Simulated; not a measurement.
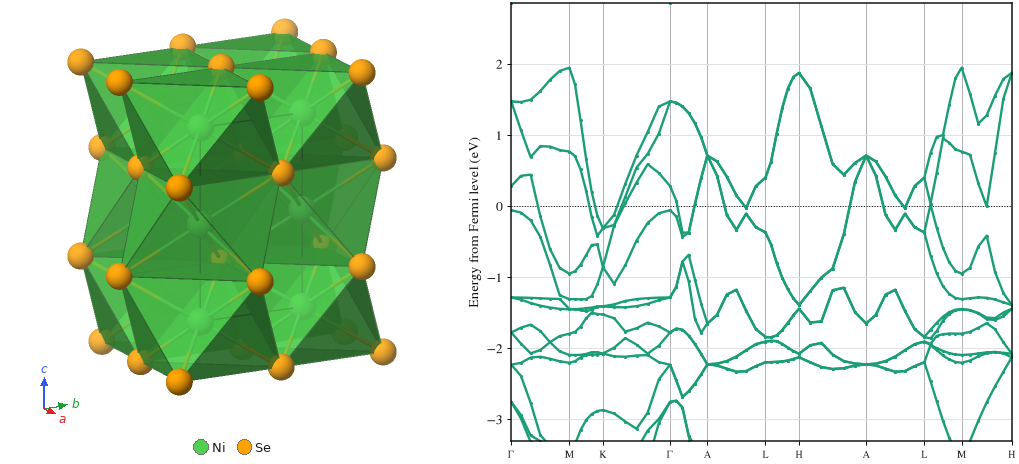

Band structure, beside the structure. Energies are counted from the Fermi level. The path runs straight from each named point to the next. The path has few k points, so lines between them are rough.

Calculation on NiSe, space group P6_3/mmc, 4 atoms in the cell, a structure borrowed from another compound.

Computed with an electronic-structure code: DFT with r2SCAN, PAW plane waves, no spin polarisation, 10×10×7 k mesh, 500 eV cutoff, Fermi-Dirac smearing of 0.1 eV.

Question: Is there a gap at the Fermi level?

Answer: A metal: bands cross the Fermi level along this path.

Question: Which levels at H lie nearest to the Fermi level?

Answer: At H the nearest levels lie 1.40 eV below and 1.87 eV above the Fermi level.

The run has no spin polarisation, so a magnetic state may lie lower. The structure was built from a prototype or by substitution, so it need not be a known phase.

Run time: the run behind this (4 atoms in its input) took 65 s of wall time on one thread (processor not recorded). The program was a development build.
